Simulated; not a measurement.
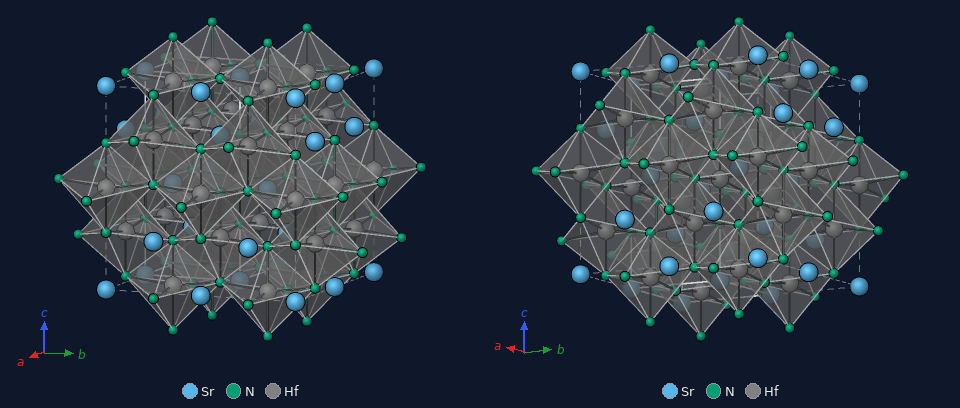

Polyhedra are drawn about Hf (bonds: Hf–N below 2.8 Å); other atoms are plain spheres. Two views of the same piece.

SrHfN2 (space group I4_1/amd, No. 141): the geometry relaxed with DFT, r2SCAN, plane waves, PAW; the starting structure was generated, so it need not be a known form of this composition.

> What figure surrounds each Hf atom, and what does it share with the other drawn polyhedra?

Hf: HfN6 octahedron, sharing edges with four neighbours and corners with four neighbours.

> What is the connectivity of the polyhedra: isolated, groups, chains, layers or framework?

They form a three-dimensional framework of corner- and edge-sharing octahedra.
